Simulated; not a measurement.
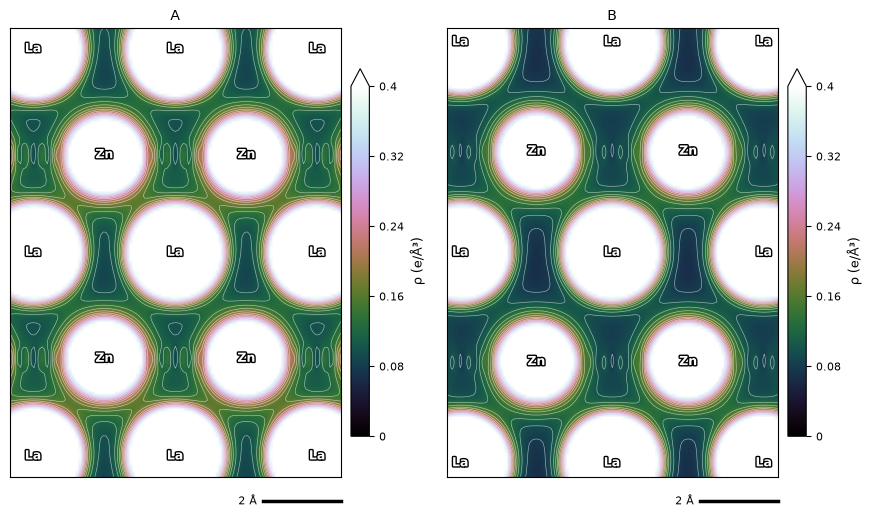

LaZn. The valence pseudo-density of two cells that differ in size and shape, on the (011̄) plane of each (indices in the axes of the calculation cell), at one length scale and on one colour scale: B has 28.8 Å³ an atom and A 25.2.

The calculation used DFT PBE, scalar-relativistic, plane waves, PAW.

The density is the valence pseudo-density of a PAW calculation; it isn't the true density close to the nuclei.

The larger cell:

```yaml
crystal:
  lattice:
    - [3.91296, 0.00000, 0.00000]
    - [0.00000, 3.91296, 0.00000]
    - [0.00000, 0.00000, 3.76246]
  atoms:
    - { symbol: La, position: [0.00000, 0.00000, 0.01291] }
    - { symbol: Zn, position: [0.50000, 0.50000, 0.47257] }
```

The smaller cell: a = 3.662 Å, b = 3.662 Å, c = 3.762 Å, α = 90.00°, β = 90.00°, γ = 90.00°.

What changes from the larger cell to the smaller?

From the larger cell to the smaller, the shortest La–Zn contact goes from 3.26 to 3.11 Å, and the density at its midpoint from 0.13 to 0.17 e/Å³; the pressure goes from −2.9 to 3.1 GPa.

Cost: of two timed runs behind this (PBE single point; inputs of 2 atoms), the shorter took 12 s of wall time and the longer 14 s, on 2 threads of Arm Neoverse V1. The hosts were shared with other jobs. The program was a development build.
